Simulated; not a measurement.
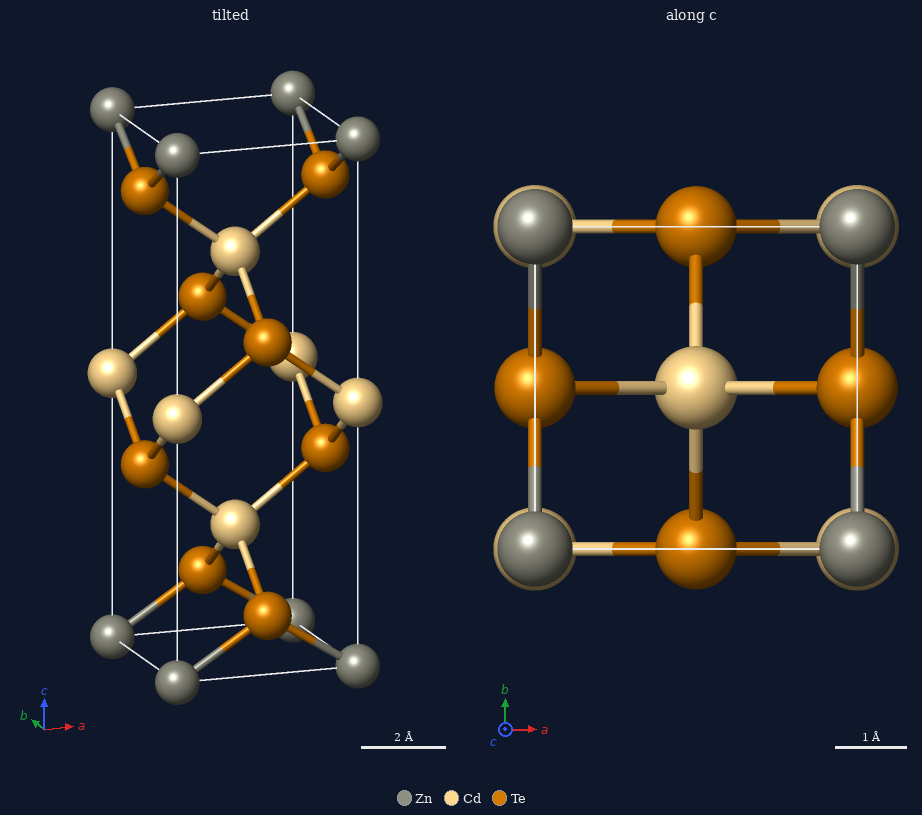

Drawn in the ball-and-stick manner and seen slightly off an axis and along the c axis. Lines trace the edges of the conventional unit cell. Cell: a = 4.60 Å, b = 4.60 Å, c = 13.06 Å, α = 90.00°, β = 90.00°, γ = 90.00°.

Source of the structure: a structure type filled with these elements by a generator (whether the compound takes this form wasn't checked). Earlier steps of the study, as a rule a relaxation of our own, may have changed the cell and positions, so they can lie some per cent off the listed ones. An electronic-structure calculation with the program was run on it.

### Explain the picture.

The solid is ZnCd3Te4. Space group P-4m2 (No. 115), lattice primitive tetragonal. Cell content 1 Zn, 3 Cd, 4 Te; Z = 1. Each Zn atom is coordinated by four Te in a distorted tetrahedral arrangement at about 2.7 Å. The Cd atoms are each bonded to four Te in a tetrahedral arrangement at about 2.9 Å. Te takes two kinds of site: 2g with four Cd in a tetrahedral arrangement at about 2.9 Å; 2g with two Zn and two Cd in a tetrahedral arrangement (about 2.7 Å to Zn, 2.9 Å to Cd). The bonds build a three-dimensional framework.

The calculation used DFT LDA, scalar-relativistic, plane waves, PAW, with plane-wave cutoff 420 eV, k-grid 6×6×2, Gaussian smearing of 0.02 eV, no spin polarisation.

### What is the electronic character?

A semiconductor at this level, with a gap of 0.39 eV, direct.

### How are the electrons shared out in a Bader analysis?

Zn +0.48 e; Cd +0.44 e; Te -0.45 e.

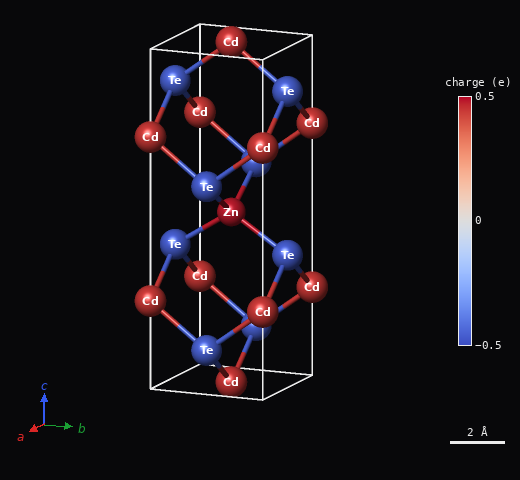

The atoms coloured by those charges. The run's cell of 8 atoms is drawn, so axes and origin can differ from the first picture.

### Does the calculation find this structure at rest?

No. The largest force is 0.04 eV/Å, on Te. The pressure is -3.7 GPa, so the cell would contract.

Time and hardware: the LDA single point behind this (8 atoms in its input) took 9 min on one thread of Intel Xeon at 2.5 GHz (Skylake/Cascade Lake), with a peak memory of 1.7 GiB. Launch command: `dft run input.yaml --threads 1 --pin off --max-ram 2560MiB --backend cpu --events-out ev --progress --plain --runs-dir out`. The host was shared, and the program was a development build.
